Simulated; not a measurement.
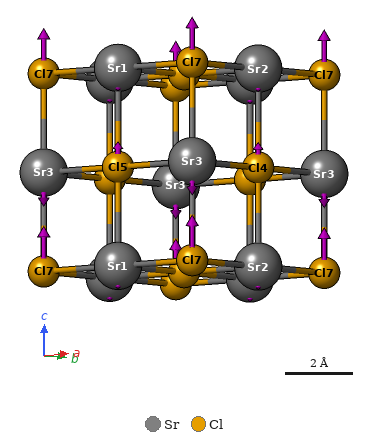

Lattice vibrations of crystalline Sr₃Cl₄ (a generated structure), space group Pm-3m (No. 221), at the zone centre. The optical levels lie at 62 (×3), 67 (×3), 86 (×3), 170 (×3), 175 (×3), 192 (×3) cm⁻¹. One mode is drawn. Displacements are drawn as purple arrows; their common scale and sign are arbitrary. A ball-and-stick model of the cell of the calculation, seen from a free direction.

Computed with an electronic-structure code, DFT PBE, scalar-relativistic, plane waves, PAW. (plane-wave cutoff 420 eV; k-point mesh 6 × 6 × 6; occupations fermi dirac; smearing width 0.15 eV; no spin polarisation)

The frequencies depend somewhat on the k-mesh and the smearing.

Which of these frequencies is the drawn mode's?

The level at 192 cm⁻¹. This is the T₁u mode (triply degenerate; one member of the set is drawn), the highest optical level, infrared-active by symmetry. All motion is along c; it stretches short Cl–Sr bonds (2.99 Å); the kinetic energy is shared as Cl 68 %, Sr 32 %. In this calculation the crystal has no gap, so free carriers would screen its infrared response.

The PBE phonon run behind this needed 8.5 min (wall time) on one thread of Arm Neoverse V2, with a peak memory of 1.6 GiB. Command: `dft run input.yaml --threads 1 --pin off --max-ram 2048MiB --backend cpu --events-out ev --progress --plain --runs-dir out`. The host was shared, so the time is rough. The program was a development build.
